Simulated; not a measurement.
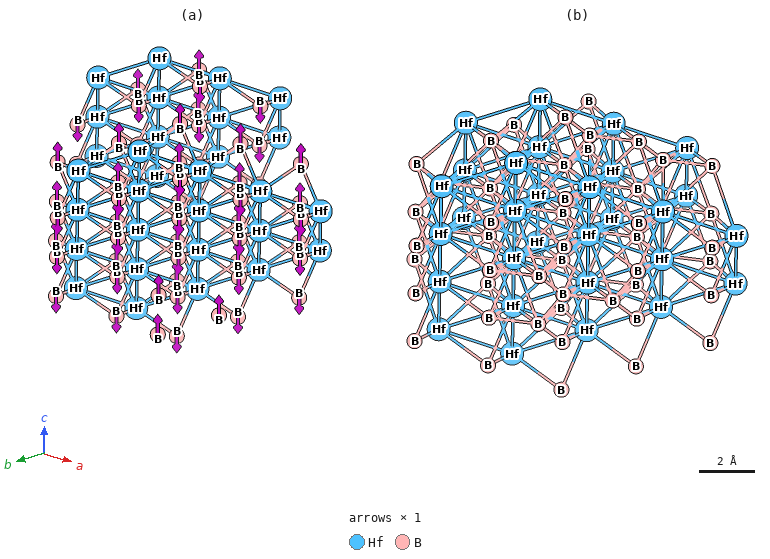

The structure of solid HfB2 (built on the 3R molybdenite_160 type) (coarse preliminary run) before (left) and after (right) a relaxation, at one scale. The purple arrows give the displacements (the part carried along by the change of the cell is left out), at their true length.

The picture is a ball-and-stick view of the atoms within 5.8 Å of the atom that moves most (axes of the conventional cell (3 times the calculation's cell)), seen from a free direction. Lengths and directions refer to the drawn axes.

Case: 3R molybdenite type (R3m, No. 160).

Method: DFT PBE, scalar-relativistic, plane waves, PAW. Settings: plane-wave cutoff 420 eV; k-point mesh 9 × 9 × 9; occupations gaussian; smearing width 0.1 eV; no spin polarisation; cell and atoms relaxed; force threshold 0.04 eV/Å; at most 70 steps.

Q: Describe what moved and what it gained.

A: Over 12 accepted moves (14 points after the start) the energy falls by 15.135 eV per cell of the calculation. The largest force component goes from 12 to 0.0083 eV/Å. Pressure: 164.92 GPa at the start and −0.02 GPa at the end. At 2 points the geometry stayed and the basis and grid were re-selected for the new cell (energy shift of 86.3 meV per cell of the calculation at most each time). A B atom moves most relative to the cell: 0.93 Å along +c. By element the largest moves are B 0.93 Å, Hf 0.15 Å. The drawn cell changes as follows: a = b 2.574 → 3.132 Å (+21.7 %), c 14.951 → 11.607 Å (−22.4 %); the volume changes by +14.9 %. Some distances before and after: B–Hf 3.762 → 2.287 Å, B–Hf 4.044 → 2.580 Å, B–B 2.942 → 1.826 Å, B–Hf 1.924 → 2.718 Å. New near contacts form: B–B (2.94 → 1.83 Å), B–Hf (3.76 → 2.29 Å), B–Hf (4.04 → 2.58 Å). Among the angles between lasting bonds that change: Hf–B–Hf 84.0° → 70.4°, Hf–B–Hf 84.0° → 81.3°. The space group stays R3m (No. 160). The run took of the order of 3 core-minutes on a shared host.
